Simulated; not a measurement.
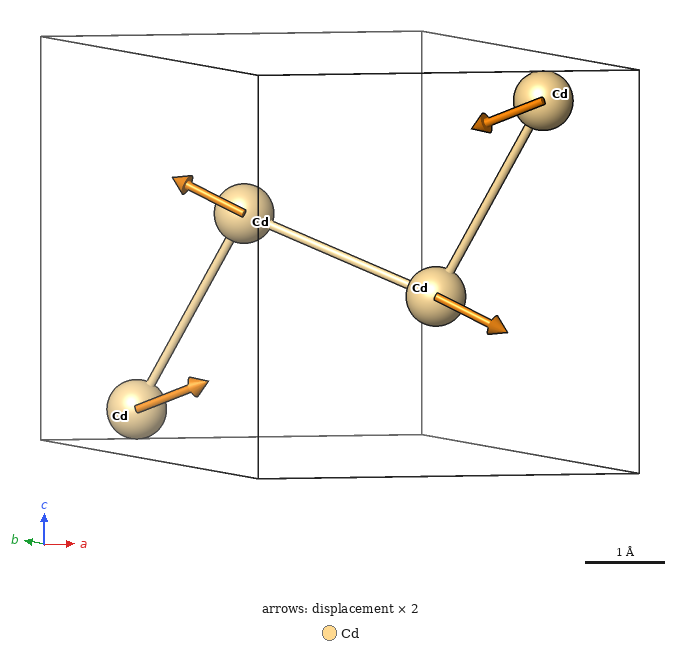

This is a relaxation of solid Cd (built on the alpha-gallium_64 type). The starting structure is drawn; orange arrows show the displacements (the part carried along by the change of the cell is left out), 2 times their true length.

Style: ball-and-stick. Shown: the cell of the calculation, from a free direction.

Case: alpha-gallium type (Cmce, No. 64).

These are results of an electronic-structure code, DFT PBE, scalar-relativistic, plane waves, PAW, not measurements. Set-up: plane-wave cutoff 420 eV; k-point mesh 10 × 10 × 10; occupations gaussian; smearing width 0.1 eV; no spin polarisation; cell and atoms relaxed; force threshold 0.01 eV/Å; at most 80 steps.

**What did the optimiser do to the structure, and how much energy did it gain?**

Over 13 accepted moves (18 points after the start) the energy falls by 121 meV per atom. The largest force component goes from 0.065 to 0.00011 eV/Å. Pressure: 0.33 GPa at the start and 0.00 GPa at the end. The line search rejected the trial steps at points 9, 11, 13 of the run, counted from 0. At 2 points the geometry stayed and the basis and grid were re-selected for the new cell (energy shift of 1.5 meV per atom at most each time). The largest moves relative to the cell, 0.55 Å, are those of Cd atoms. Cell: a = b 4.909 → 3.967 Å (−19.2 %), c 5.205 → 5.915 Å (+13.6 %), γ 118.0° → 92.1°. Volume −16.0 %. Some distances before and after: Cd–Cd 5.793 → 3.216 Å, Cd–Cd 4.528 → 3.216 Å, Cd–Cd 2.854 → 3.215 Å, Cd–Cd 3.032 → 3.126 Å. The space group (tolerance 0.01 Å) goes from Cmce (No. 64) to Fmmm (No. 69). The run took roughly 9 core-minutes on a shared host.
